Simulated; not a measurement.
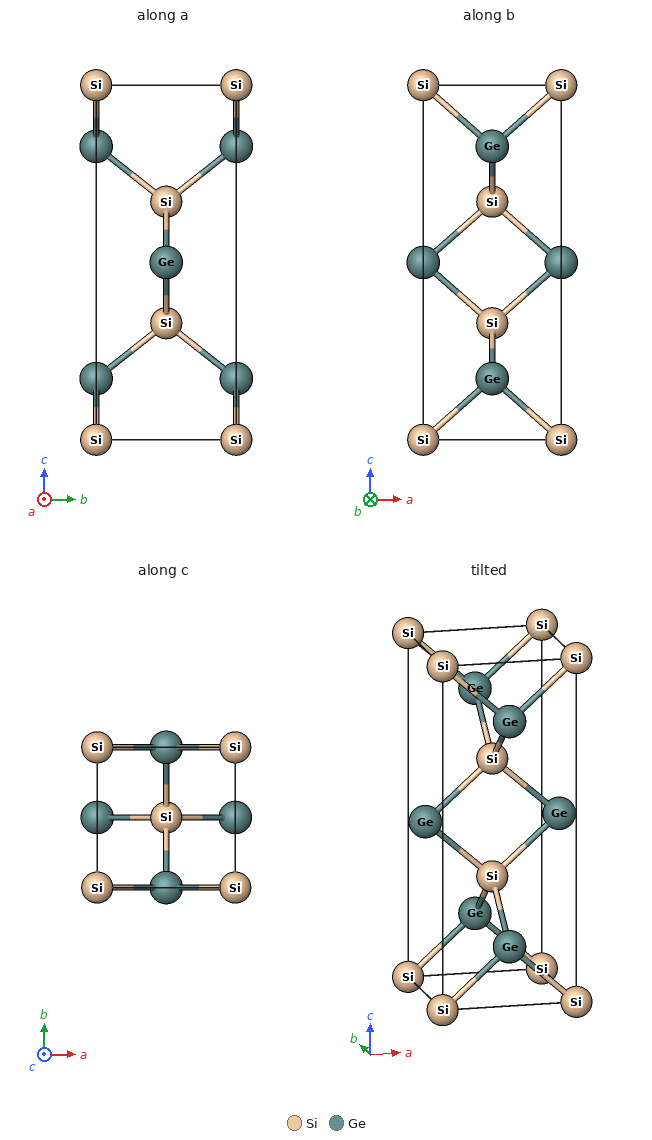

This ball-and-stick model is shown along the a axis, along the b axis, along the c axis and slightly off an axis. Lines trace the edges of the conventional unit cell.

Lattice parameters: a = 3.722 Å, b = 3.780 Å, c = 9.560 Å, α = 90.00°, β = 90.00°, γ = 90.00°. Put a along x and b in the xy plane.

Set out the cell and atoms as a POSCAR file, with free fractional coordinates to two decimals.

Answer.
```
Si Ge
1.0
     3.722    0.000    0.000
     0.000    3.780    0.000
     0.000    0.000    9.560
Si Ge
3 3
Direct
  0.50 0.50 0.67
  0.50 0.50 0.33
  0.00 0.00 0.00
  0.50 0.00 0.83
  0.00 0.50 0.50
  0.50 0.00 0.17
```

Starting structure: a structure type filled with these elements by a generator (whether the compound takes this form wasn't checked). It is drawn as it came out of a relaxation with DFT PBE, scalar-relativistic, plane waves, PAW.

Timing: the PBE cell relaxation behind this (6 atoms in its input) took 2.5 min of wall time on one thread of Arm Neoverse V2, with a peak memory of 0.62 GiB. The host was shared, and the program was a development build.
